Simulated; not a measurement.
**Geometry relaxation, with input and output: SnO (part 1 of 2)**

SnO (Pmma, 4 atoms in the cell), computed with DFT PBE, scalar-relativistic, plane waves, PAW, no spin polarisation.

The structure was built on a prototype by a generator; it need not be a known phase. It belongs to a series of runs on one base structure; here: AuCd (B19) type (Pmma, No. 51). Figures and captions count atoms from 1; the log counts them from 0 in places.

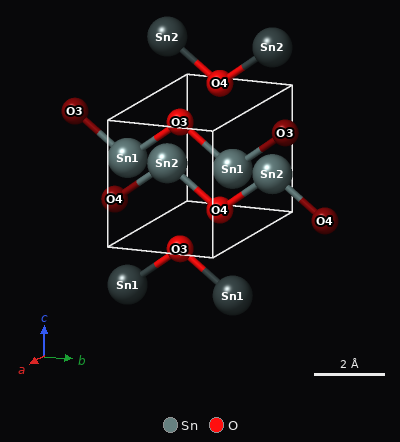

Fig. 1: The input geometry (ball-and-stick view of the cell of the calculation, seen slightly off an axis; neighbours outside the cell are drawn fainter; atoms are numbered from 1 in the order of the input). Near neighbours in the crystal (not all of them lie inside the picture): Sn has 2 O at 2.06 Å; O has 2 Sn at 2.06 Å.

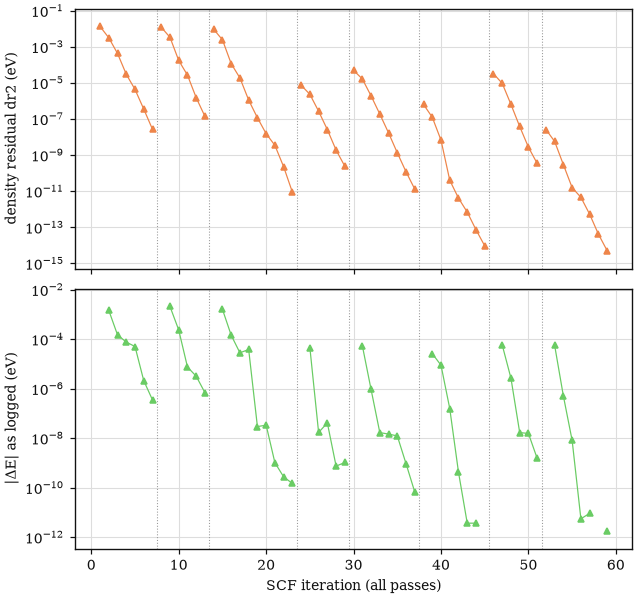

Fig. 2: Convergence of the self-consistent field: density residual dr2 and size of the energy change against the SCF iteration. The dotted lines part the SCF passes of the relaxation: geometry steps, rejected trials and re-solves on a re-selected basis. The 8 passes take 6 to 10 iterations each, 59 in all.

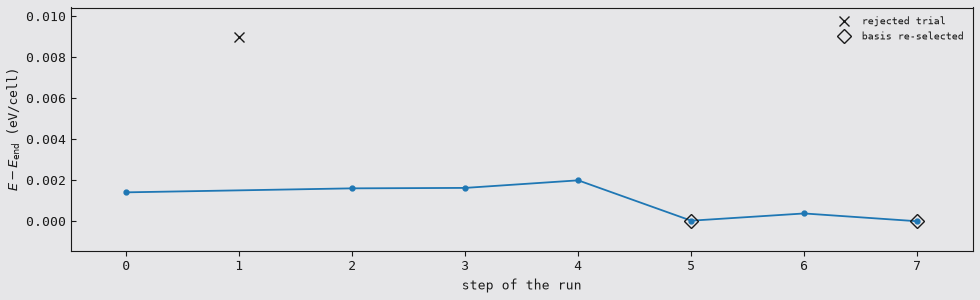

Fig. 3: Progress of the relaxation, step by step (the first geometry is step 0 here and step 1 in the log).

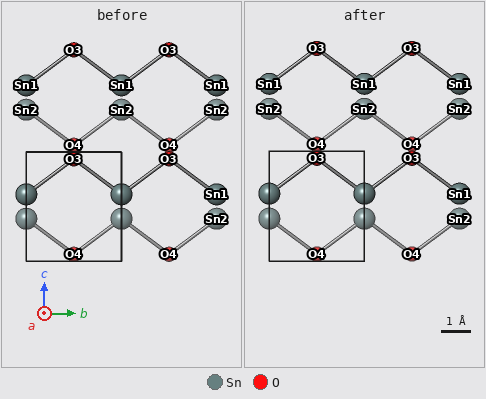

Fig. 4: Before (left) and after (right) the relaxation, at one scale (ball-and-stick view of the cell of the calculation, repeated 1 × 2 × 2, along the a axis). The largest moves relative to the cell, 0.008 Å, are those of Sn1, Sn2, O3 and O4. Largest moves by element: O 0.008 Å, Sn 0.008 Å. The volume changes by +1.2 %, with a 5.905 → 5.936 Å (+0.5 %), b 3.306 → 3.303 Å (−0.1 %), c 3.786 → 3.815 Å (+0.8 %). Among the contacts that change: Sn1–O3 2.063 → 2.058 Å. The space group stays Pmma (No. 51). The energy falls by 1.0 meV per cell of the calculation in 5 geometry steps. Largest force component: 0.063 eV/Å at the start, 0.0011 eV/Å at the end. The pressure goes from 0.02 to 0.01 GPa. The line search rejected the trial step at point 1 (counted from 0) and went back. The energy change given includes the shifts at the re-selections in mid-walk, which come without any move. A last SCF at the same geometry on a re-selected plane-wave basis shifts the energy by −0.4 meV per cell of the calculation. (Atoms are counted from 1 in the order of the input.)

The input and output of the run follow.

## Input
```yaml
crystal:
  lattice:
    - [5.9049710564, 0.0, 0.0]
    - [0.0, 3.3060265861, 0.0]
    - [0.0, 0.0, 3.7859084703]
  atoms:
    - { symbol: Sn, position: [0.75, 0.0, 0.6118218523] }
    - { symbol: Sn, position: [0.25, 0.0, 0.3881781477] }
    - { symbol: O, position: [0.75, 0.5, 0.9379111623] }
    - { symbol: O, position: [0.25, 0.5, 0.0620888377] }
basis:
  ecutwfc: 420
kpoints:
  mp_grid: { grid: [8, 14, 12] }
hamiltonian:
  xc: pbe
scf:
  occupations: { method: gaussian, width: 0.1 }
output:
  forces: true
  stress: true
  eigenvalues: true
relax:
  adjacent_minimum: "off"
  f_tol: 0.01
  max_steps: 80
  cell: { stress_tol: 0.05 }
```

Run as:
```bash
dft run input.yaml --threads 1 --pin off --max-ram 2560MiB --backend cpu --events-out ev --progress --plain --runs-dir out
```

## The program's output
```
Engine: dft, x86_64-unknown-linux-gnu
Pseudopotentials: kind: paw
Pseudopotential: Sn, paw, valence charge 14, recommended cutoff 420 eV (normal), Sn.paw
Pseudopotential: O, paw, valence charge 6, recommended cutoff 420 eV (normal), O.paw
Functional definition: PBE
  parameter kappa = 0.804
  parameter beta = 0.06672455060314922
  exchange = pbe_x(kappa = kappa, mu = beta*pi^2/3)
  correlation = pbe_c(beta = beta)
Crystal: 4 atoms, lattice volume = 73.908 Å³
Basis set: ecut = 420 eV, 1441 PW (Γ), exchange–correlation on 80×48×54 points (8 copies of the dense FFT grid, shifted against one another)
Bands: 24, of which v1, the nominal top of the filled ones, is band 20 counted from 1 (19 counted from 0)
Symmetry: 8 space group operations
Space group: Pmma (ITA 51), of the structure as read, at distance tolerance 4.2e-5 Å
k-points: 280 of 1344
Non-local potential: Sn, projectors of the file, l = 0: 2, l = 1: 2, l = 2: 2, l = 3: 2
Non-local potential: O, projectors of the file, l = 0: 2, l = 1: 2, l = 2: 1
PAW form: soft (Blöchl's): semilocal exchange-correlation on the pseudo side does not see the compensation charge
PAW one-centre angular grid: Sn, 590 points (default); XC on 64 Gauss nodes
PAW one-centre angular grid: O, 110 points (default); XC on 64 Gauss nodes
Initial density: superposition of atomic densities (neutral atoms: chi_scale 0, normalization atom), corrected by the library's trained network
Initial wavefunctions: pseudopotential atomic-orbital guess
Functional: x = pbe(κ = 0.804, μ = 0.2195149727645171), c = pbe(β = 0.06672455060314922)
SCF iter   1: F=—  HF=-13181.773080 eV  |F-HF|=—  |Δ(HF+E_count)|=         —  Δρ=3.56e-3  dr2=1.31e-2  ethr=1.77e-3  ⟨swp⟩=6.1  Hψ=32203  notcnv=0
preconditioner: auto → Kerker (q_TF=auto, 2.463 Å⁻¹)  [metal: Δε(μ)=0.038 eV  Ē_g=17.585 eV  σ=0.100 eV  W_gap=0.21  n_scr=16 (ndim 8)  ℏωp=27.3 eV  f_vac=0.000  D(μ)=0.52/eV (n_scr^D=2)]
SCF iter   2: F=—  HF=-13181.771636 eV  |F-HF|=—  |Δ(HF+E_count)|=   1.44e-3  Δρ=1.63e-3  dr2=3.09e-3  ethr=3.28e-5  ⟨swp⟩=1.7  Hψ=10734  notcnv=0
SCF iter   3: F=—  HF=-13181.771488 eV  |F-HF|=—  |Δ(HF+E_count)|=   1.47e-4  Δρ=5.20e-4  dr2=4.18e-4  ethr=7.73e-6  ⟨swp⟩=2.3  Hψ=8524  notcnv=0
SCF iter   4: F=—  HF=-13181.771413 eV  |F-HF|=—  |Δ(HF+E_count)|=   7.56e-5  Δρ=1.55e-4  dr2=2.95e-5  ethr=1.05e-6  ⟨swp⟩=2.3  Hψ=10230  notcnv=0
SCF iter   5: F=—  HF=-13181.771363 eV  |F-HF|=—  |Δ(HF+E_count)|=   4.98e-5  Δρ=6.62e-5  dr2=4.26e-6  ethr=7.37e-8  ⟨swp⟩=2.5  Hψ=12346  notcnv=0
SCF iter   6: F=—  HF=-13181.771365 eV  |F-HF|=—  |Δ(HF+E_count)|=   2.08e-6  Δρ=1.91e-5  dr2=3.47e-7  ethr=1.06e-8  ⟨swp⟩=2.7  Hψ=11959  notcnv=0
SCF iter   7: F=-13181.771366 eV  HF=-13181.771365 eV  |F-HF|=2.02e-8  |Δ(HF+E_count)|=   3.47e-7  Δρ=5.12e-6  dr2=2.64e-8  ethr=2.50e-10  ⟨swp⟩=6.1  Hψ=29363  notcnv=0
SCF 1 converged in 7 iterations: F = -13181.771366 eV  dr2 = 2.64e-8
  greatest PAW one-centre occupation: 0.992 electrons in one spin orbital (limit 2), on the Sn atom at site 1 (counted from 0), in its partial waves of l = 2
relax step   1: F+E_penalty+E_count = -13181.77136552 eV  Δ(F+E_penalty+E_count) = +0.000e0 eV  max|allowed force component| = 6.292e-2 eV/Å  Δτ_max = 0.0000 Å  P = +0.021 GPa  Ω = 73.908 Å³  (7 SCF iters, dr2 threshold 1.00e-7 eV, accepted)
Crystal: 4 atoms, lattice volume = 74.797 Å³
Basis set: ecut = 420 eV, 1449 PW (Γ), exchange–correlation on 80×48×54 points (8 copies of the dense FFT grid, shifted against one another)
Initial density: handed on by an earlier stage of this run
Initial wavefunctions: those handed on with the density
iter 1 solved again at ethr=2.87e-5 eV; its pass at ethr=3.10e-3 eV (dr2=1.15e-2 eV) is discarded
SCF iter   1: F=—  HF=-13181.766088 eV  |F-HF|=—  |Δ(HF+E_count)|=         —  Δρ=6.19e-3  dr2=1.19e-2  ethr=2.87e-5  ⟨swp⟩=1.7  Hψ=39427  notcnv=0
preconditioner: auto → Kerker (q_TF=auto, 2.458 Å⁻¹)  [metal: Δε(μ)=0.044 eV  Ē_g=17.548 eV  σ=0.100 eV  W_gap=0.24  n_scr=16 (ndim 8)  ℏωp=27.2 eV  f_vac=0.000  D(μ)=0.52/eV (n_scr^D=2)]
SCF iter   2: F=—  HF=-13181.764019 eV  |F-HF|=—  |Δ(HF+E_count)|=   2.07e-3  Δρ=3.21e-3  dr2=3.28e-3  ethr=2.87e-5  ⟨swp⟩=2.0  Hψ=10799  notcnv=0
SCF iter   3: F=—  HF=-13181.763787 eV  |F-HF|=—  |Δ(HF+E_count)|=   2.32e-4  Δρ=4.60e-4  dr2=1.71e-4  ethr=8.21e-6  ⟨swp⟩=2.5  Hψ=11685  notcnv=0
SCF iter   4: F=—  HF=-13181.763780 eV  |F-HF|=—  |Δ(HF+E_count)|=   7.40e-6  Δρ=1.50e-4  dr2=2.64e-5  ethr=4.29e-7  ⟨swp⟩=2.3  Hψ=11733  notcnv=0
SCF iter   5: F=—  HF=-13181.763783 eV  |F-HF|=—  |Δ(HF+E_count)|=   3.15e-6  Δρ=3.99e-5  dr2=1.48e-6  ethr=6.61e-8  ⟨swp⟩=3.0  Hψ=12663  notcnv=0
SCF iter   6: F=-13181.763784 eV  HF=-13181.763784 eV  |F-HF|=2.81e-9  |Δ(HF+E_count)|=   6.78e-7  Δρ=1.09e-5  dr2=1.36e-7  ethr=1.00e-9  ⟨swp⟩=6.9  Hψ=30715  notcnv=0
SCF 2 converged in 6 iterations: F = -13181.763784 eV  dr2 = 1.36e-7
relax step   2: F+E_penalty+E_count = -13181.76378393 eV  Δ(F+E_penalty+E_count) = +7.582e-3 eV  max|allowed force component| = 1.029e-1 eV/Å  Δτ_max = 0.0514 Å  P = -0.317 GPa  Ω = 74.797 Å³  energy of the carried Pulay correction = -2.174e-3 eV  (6 SCF iters, dr2 threshold 4.00e-7 eV, rejected (line search))
Crystal: 4 atoms, lattice volume = 74.435 Å³
iter 1 solved again at ethr=2.20e-5 eV; its pass at ethr=3.10e-3 eV (dr2=8.80e-3 eV) is discarded
SCF iter   1: F=—  HF=-13181.772913 eV  |F-HF|=—  |Δ(HF+E_count)|=         —  Δρ=5.59e-3  dr2=9.10e-3  ethr=2.20e-5  ⟨swp⟩=2.6  Hψ=39733  notcnv=0
preconditioner: auto → Kerker (q_TF=auto, 2.460 Å⁻¹)  [metal: Δε(μ)=0.021 eV  Ē_g=17.550 eV  σ=0.100 eV  W_gap=0.12  n_scr=16 (ndim 8)  ℏωp=27.2 eV  f_vac=0.000  D(μ)=0.52/eV (n_scr^D=2)]
SCF iter   2: F=—  HF=-13181.771324 eV  |F-HF|=—  |Δ(HF+E_count)|=   1.59e-3  Δρ=2.87e-3  dr2=2.39e-3  ethr=2.20e-5  ⟨swp⟩=2.0  Hψ=10384  notcnv=0
SCF iter   3: F=—  HF=-13181.771181 eV  |F-HF|=—  |Δ(HF+E_count)|=   1.43e-4  Δρ=3.99e-4  dr2=1.14e-4  ethr=5.97e-6  ⟨swp⟩=2.5  Hψ=11841  notcnv=0
SCF iter   4: F=—  HF=-13181.771208 eV  |F-HF|=—  |Δ(HF+E_count)|=   2.78e-5  Δρ=1.27e-4  dr2=1.84e-5  ethr=2.85e-7  ⟨swp⟩=2.4  Hψ=12282  notcnv=0
SCF iter   5: F=—  HF=-13181.771170 eV  |F-HF|=—  |Δ(HF+E_count)|=   3.79e-5  Δρ=3.39e-5  dr2=1.10e-6  ethr=4.61e-8  ⟨swp⟩=3.0  Hψ=12574  notcnv=0
SCF iter   6: F=—  HF=-13181.771171 eV  |F-HF|=—  |Δ(HF+E_count)|=   2.91e-8  Δρ=9.54e-6  dr2=1.15e-7  ethr=2.76e-9  ⟨swp⟩=2.1  Hψ=9402  notcnv=0
SCF iter   7: F=—  HF=-13181.771171 eV  |F-HF|=—  |Δ(HF+E_count)|=   3.32e-8  Δρ=3.38e-6  dr2=1.51e-8  ethr=2.87e-10  ⟨swp⟩=2.2  Hψ=9793  notcnv=0
SCF iter   8: F=—  HF=-13181.771171 eV  |F-HF|=—  |Δ(HF+E_count)|=   1.01e-9  Δρ=1.57e-6  dr2=3.41e-9  ethr=3.77e-11  ⟨swp⟩=2.6  Hψ=12206  notcnv=0
SCF iter   9: F=—  HF=-13181.771171 eV  |F-HF|=—  |Δ(HF+E_count)|=  2.71e-10  Δρ=4.87e-7  dr2=2.22e-10  ethr=8.52e-12  ⟨swp⟩=3.0  Hψ=12640  notcnv=0
SCF iter  10: F=-13181.771171 eV  HF=-13181.771171 eV  |F-HF|=3.64e-12  |Δ(HF+E_count)|=  1.46e-10  Δρ=1.10e-7  dr2=8.72e-12  ethr=1.00e-12  ⟨swp⟩=5.0  Hψ=23488  notcnv=0
the search or the solves at the SCF's close seem to have found levels that the self-consistency loop had missed (the run counts 1). By its estimate they hold under 1e-12 electrons; where the run keeps them, the occupations were computed again with them
SCF 3 converged in 10 iterations: F = -13181.771171 eV  dr2 = 8.72e-12
relax step   3: F+E_penalty+E_count = -13181.77117055 eV  Δ(F+E_penalty+E_count) = +1.950e-4 eV  max|allowed force component| = 1.484e-2 eV/Å  Δτ_max = 0.0055 Å  P = -0.052 GPa  Ω = 74.435 Å³  energy of the carried Pulay correction = -1.291e-3 eV  (10 SCF iters, accepted)
Crystal: 4 atoms, lattice volume = 74.466 Å³
iter 1 solved again at ethr=1.86e-8 eV; its pass at ethr=3.10e-3 eV (dr2=7.45e-6 eV) is discarded
SCF iter   1: F=—  HF=-13181.771194 eV  |F-HF|=—  |Δ(HF+E_count)|=         —  Δρ=1.73e-4  dr2=7.29e-6  ethr=1.86e-8  ⟨swp⟩=3.1  Hψ=38136  notcnv=0
preconditioner: auto → Kerker (q_TF=auto, 2.460 Å⁻¹)  [metal: Δε(μ)=0.018 eV  Ē_g=17.562 eV  σ=0.100 eV  W_gap=0.10  n_scr=16 (ndim 8)  ℏωp=27.2 eV  f_vac=0.000  D(μ)=0.52/eV (n_scr^D=2)]
SCF iter   2: F=—  HF=-13181.771149 eV  |F-HF|=—  |Δ(HF+E_count)|=   4.52e-5  Δρ=8.79e-5  dr2=2.29e-6  ethr=1.82e-8  ⟨swp⟩=2.1  Hψ=7776  notcnv=0
SCF iter   3: F=—  HF=-13181.771149 eV  |F-HF|=—  |Δ(HF+E_count)|=   1.69e-8  Δρ=1.52e-5  dr2=2.65e-7  ethr=5.73e-9  ⟨swp⟩=2.0  Hψ=9402  notcnv=0
SCF iter   4: F=—  HF=-13181.771149 eV  |F-HF|=—  |Δ(HF+E_count)|=   4.09e-8  Δρ=4.58e-6  dr2=2.53e-8  ethr=6.61e-10  ⟨swp⟩=2.2  Hψ=9174  notcnv=0
iter 5 did not close the SCF: its close was put off for the readings that it lacked (scf_convergence_deferred on its scf_iter line)
SCF iter   5: F=-13181.771149 eV  HF=-13181.771149 eV  |F-HF|=8.24e-10  |Δ(HF+E_count)|=  7.35e-10  Δρ=1.32e-6  dr2=1.86e-9  ethr=6.32e-11  ⟨swp⟩=2.0  Hψ=8965  notcnv=0
SCF iter   6: F=-13181.771149 eV  HF=-13181.771149 eV  |F-HF|=1.26e-10  |Δ(HF+E_count)|=   1.03e-9  Δρ=4.93e-7  dr2=2.37e-10  ethr=4.66e-12  ⟨swp⟩=2.8  Hψ=25373  notcnv=0
SCF 4 converged in 6 iterations: F = -13181.771149 eV  dr2 = 2.37e-10
relax step   4: F+E_penalty+E_count = -13181.77114866 eV  Δ(F+E_penalty+E_count) = +2.188e-5 eV  max|allowed force component| = 9.053e-3 eV/Å  Δτ_max = 0.0019 Å  P = -0.025 GPa  Ω = 74.466 Å³  energy of the carried Pulay correction = -1.366e-3 eV  (6 SCF iters, dr2 threshold 1.38e-8 eV, accepted)
Crystal: 4 atoms, lattice volume = 74.645 Å³
iter 1 solved again at ethr=1.45e-7 eV; its pass at ethr=3.10e-3 eV (dr2=5.80e-5 eV) is discarded
SCF iter   1: F=—  HF=-13181.770835 eV  |F-HF|=—  |Δ(HF+E_count)|=         —  Δρ=4.36e-4  dr2=4.81e-5  ethr=1.45e-7  ⟨swp⟩=3.0  Hψ=39418  notcnv=0
preconditioner: auto → Kerker (q_TF=auto, 2.459 Å⁻¹)  [metal: Δε(μ)=0.022 eV  Ē_g=17.558 eV  σ=0.100 eV  W_gap=0.12  n_scr=16 (ndim 8)  ℏωp=27.2 eV  f_vac=0.000  D(μ)=0.51/eV (n_scr^D=2)]
SCF iter   2: F=—  HF=-13181.770781 eV  |F-HF|=—  |Δ(HF+E_count)|=   5.43e-5  Δρ=2.25e-4  dr2=1.63e-5  ethr=1.20e-7  ⟨swp⟩=1.0  Hψ=6740  notcnv=0
SCF iter   3: F=—  HF=-13181.770780 eV  |F-HF|=—  |Δ(HF+E_count)|=   9.23e-7  Δρ=3.78e-5  dr2=1.88e-6  ethr=4.07e-8  ⟨swp⟩=2.1  Hψ=9361  notcnv=0
SCF iter   4: F=—  HF=-13181.770780 eV  |F-HF|=—  |Δ(HF+E_count)|=   1.66e-8  Δρ=1.20e-5  dr2=1.84e-7  ethr=4.71e-9  ⟨swp⟩=2.0  Hψ=8575  notcnv=0
SCF iter   5: F=—  HF=-13181.770780 eV  |F-HF|=—  |Δ(HF+E_count)|=   1.45e-8  Δρ=3.89e-6  dr2=1.67e-8  ethr=4.60e-10  ⟨swp⟩=2.0  Hψ=9128  notcnv=0
SCF iter   6: F=—  HF=-13181.770780 eV  |F-HF|=—  |Δ(HF+E_count)|=   1.22e-8  Δρ=1.14e-6  dr2=1.32e-9  ethr=4.18e-11  ⟨swp⟩=2.8  Hψ=11704  notcnv=0
SCF iter   7: F=—  HF=-13181.770780 eV  |F-HF|=—  |Δ(HF+E_count)|=  9.24e-10  Δρ=3.85e-7  dr2=1.17e-10  ethr=3.29e-12  ⟨swp⟩=2.0  Hψ=12161  notcnv=0
SCF iter   8: F=-13181.770780 eV  HF=-13181.770780 eV  |F-HF|=0.00e0  |Δ(HF+E_count)|=  6.55e-11  Δρ=1.09e-7  dr2=1.28e-11  ethr=1.00e-12  ⟨swp⟩=5.0  Hψ=26234  notcnv=0
SCF 5 converged in 8 iterations: F = -13181.770780 eV  dr2 = 1.28e-11
relax step   5: F+E_penalty+E_count = -13181.77078018 eV  Δ(F+E_penalty+E_count) = +3.685e-4 eV  max|allowed force component| = 7.111e-4 eV/Å  Δτ_max = 0.0049 Å  P = -0.012 GPa  Ω = 74.645 Å³  energy of the carried Pulay correction = -1.804e-3 eV  (8 SCF iters, accepted)
Initial wavefunctions: pseudopotential atomic-orbital guess (no wavefunctions were taken with the density)
iter 1 solved again at ethr=6.35e-8 eV; its pass at ethr=3.10e-3 eV (dr2=2.54e-5 eV) is discarded
```

Time and hardware: the PBE cell relaxation behind this (4 atoms in its input) took 2 min of wall time on one thread of Intel Xeon 6975P-C (Granite Rapids), with a peak memory of 0.68 GiB. The host was shared with other jobs. The program was a development build.
